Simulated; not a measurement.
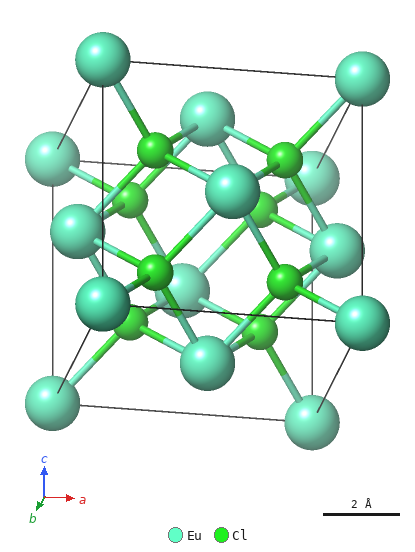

The starting point is crystalline EuCl2 (built on the fluorite type). Style: ball-and-stick. Shown: the conventional cell (4 times the calculation's cell), from a free direction. Lengths and directions refer to the drawn axes.

The calculation used DFT PBE+U, scalar-relativistic, plane waves, PAW. Settings: plane-wave cutoff 420 eV; k-point mesh 6 × 6 × 6; occupations gaussian; smearing width 0.05 eV; U Eu 6.0 eV; collinear spin.

Change: The cell is strained by +2.0 % along c and none across it (volume +2.0 %), the atoms keeping their fractional coordinates. No relaxation follows.

### What does the calculation give for the changed structure?

The energy rises by 2.4 meV per atom. Pressure: 0.0 GPa before, −0.7 GPa after. The principal stresses (compression positive) are −1.3 GPa along c and −0.3 GPa across it. All forces vanish by symmetry. The absolute magnetisation stays at 7.09 μB per cell. Near-neighbour distances before and after: Cl–Eu 3.040 → 3.061 Å. The space group (tolerance 0.01 Å) goes from Fm-3m (No. 225) to I4/mmm (No. 139).

Drawn alike, the variant:

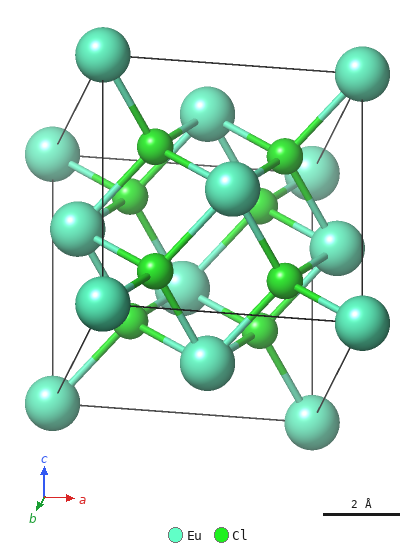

Cost: of two timed runs behind this (PBE+U single point; inputs of 3 atoms), the shorter took 5.1 s of wall time and the longer 8.7 s, on 2 threads of Intel Xeon Platinum 8259CL (Skylake/Cascade Lake). Launch command: `dft run input.yaml --threads 2 --pin off --max-ram 2662MiB --backend cpu --events-out ev --progress --plain --runs-dir out`. The hosts were shared, and the program was a development build.
